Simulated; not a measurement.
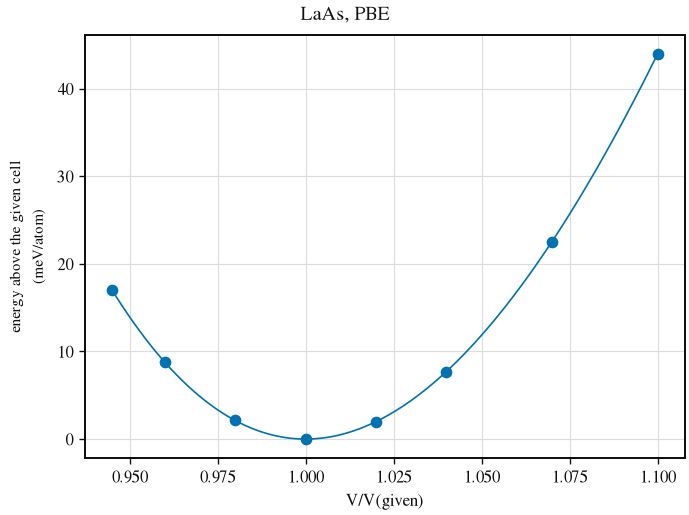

The plot gives the computed energy above the given cell against V/V(given) for LaAs, space group F-43m (No. 216) (cell built by us, not taken from a database).

The given structure:
```cif
data_structure
_symmetry_space_group_name_H-M 'P 1'
_symmetry_Int_Tables_number 1
_cell_length_a 4.8142
_cell_length_b 4.8142
_cell_length_c 4.8142
_cell_angle_alpha 60.000
_cell_angle_beta 60.000
_cell_angle_gamma 60.000
_cell_volume 78.90
loop_
_atom_site_label
_atom_site_type_symbol
_atom_site_fract_x
_atom_site_fract_y
_atom_site_fract_z
_atom_site_occupancy
La1 La 0.00000 0.00000 0.00000 1
As1 As 0.25000 0.25000 0.25000 1
```

Calculation: plane-wave density functional theory, PAW datasets, Gaussian smearing 0.05 eV: equation of state, the given cell scaled in volume with shape and atoms relaxed at each volume (as far as symmetry leaves them free); third-order Birch-Murnaghan fit. Level: PBE, no spin polarisation.

| setting | value |
| --- | --- |
| PAW set | soft_2 |
| wave cutoff | 420 eV |
| k mesh | 10×10×10 |
| symmetry use | detected |

V(given) is 39.45 Å³/atom.

From this curve and the settings, what does the calculation give for the pressure and gap on the k mesh at the same points?

The pressure falls from 2.633 GPa at V/V(given) 0.945 to −3.301 GPa at 1.100, and changes sign near 1.000. The gap on the k mesh stays open and runs from 1.412 eV at V/V(given) 0.945 to 1.464 eV at 1.100, with its largest value, 1.489 eV, at 1.070.

```json
{"V/V(given)": "0.945", "pressure (GPa)": "2.633", "gap on the k mesh (eV)": "1.412"}
{"V/V(given)": "0.960", "pressure (GPa)": "1.844", "gap on the k mesh (eV)": "1.425"}
{"V/V(given)": "0.980", "pressure (GPa)": "0.878", "gap on the k mesh (eV)": "1.440"}
{"V/V(given)": "1.000", "pressure (GPa)": "0.001", "gap on the k mesh (eV)": "1.455"}
{"V/V(given)": "1.020", "pressure (GPa)": "-0.794", "gap on the k mesh (eV)": "1.469"}
{"V/V(given)": "1.040", "pressure (GPa)": "-1.516", "gap on the k mesh (eV)": "1.482"}
{"V/V(given)": "1.070", "pressure (GPa)": "-2.474", "gap on the k mesh (eV)": "1.489"}
{"V/V(given)": "1.100", "pressure (GPa)": "-3.301", "gap on the k mesh (eV)": "1.464"}
```

Cost: 8 of the runs behind this (PBE single point; inputs of 2 atoms) took 2.7 to 20 s of wall time each (median 3 s), on 2 threads of Arm Neoverse V2. Launch command: `dft run input.yaml --threads 2 --pin off --max-ram 2662MiB --backend cpu --events-out ev --progress --plain --runs-dir out`. The hosts were shared with other jobs. The program was a development build.
